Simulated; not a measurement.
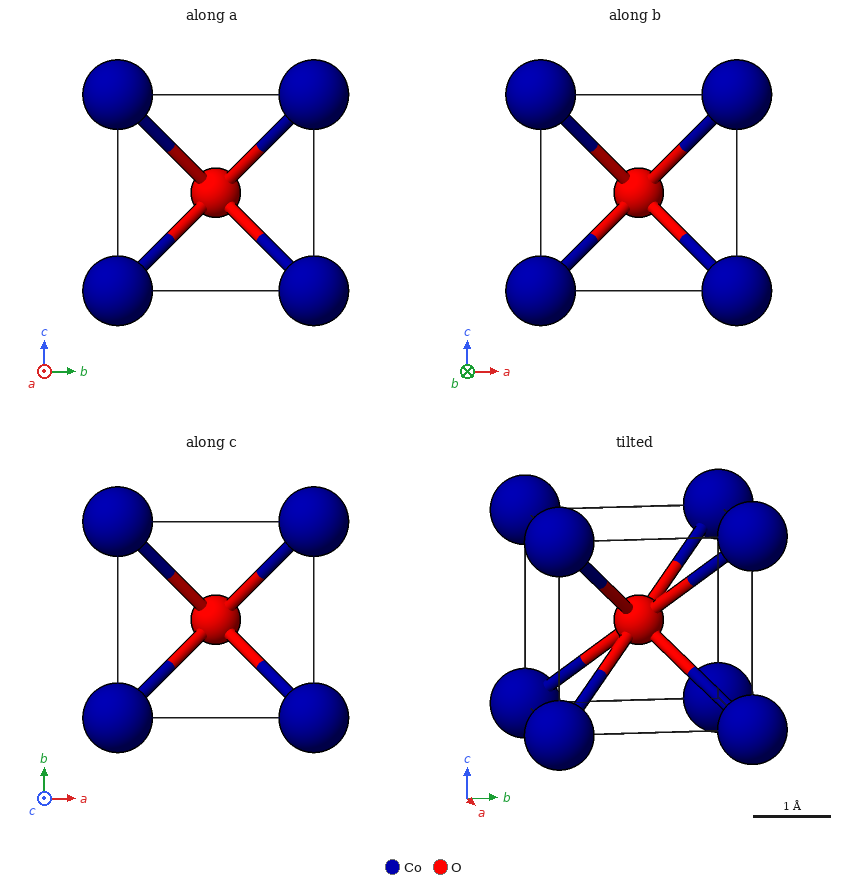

A ball-and-stick rendering, viewed along the a axis, along the b axis, along the c axis and slightly off an axis. The conventional unit cell is drawn as a box.

Lattice parameters: a = 2.572 Å, b = 2.572 Å, c = 2.572 Å, α = 90.00°, β = 90.00°, γ = 90.00°.

> Write the structure as a table of Wyckoff sites.

Space group Pm-3m (No. 221).
```json
{"atom": "Co", "site": "1a", "x": "0.0000", "y": "0.0000", "z": "0.0000"}
{"atom": "O", "site": "1b", "x": "0.5000", "y": "0.5000", "z": "0.5000"}
```

It goes back to a structure type filled with these elements by a generator (whether the compound takes this form wasn't checked). Earlier steps of the study, as a rule a relaxation of our own, may have changed the cell and positions, so they can lie some per cent off the listed ones. A calculation with the program used it as input.

Time and hardware: a run of the PBEsol single point behind this (4 atoms in its input) took 24 s of wall time on one thread of Arm Neoverse V1, with a peak memory of 0.52 GiB. The host was shared, and the program was a development build.
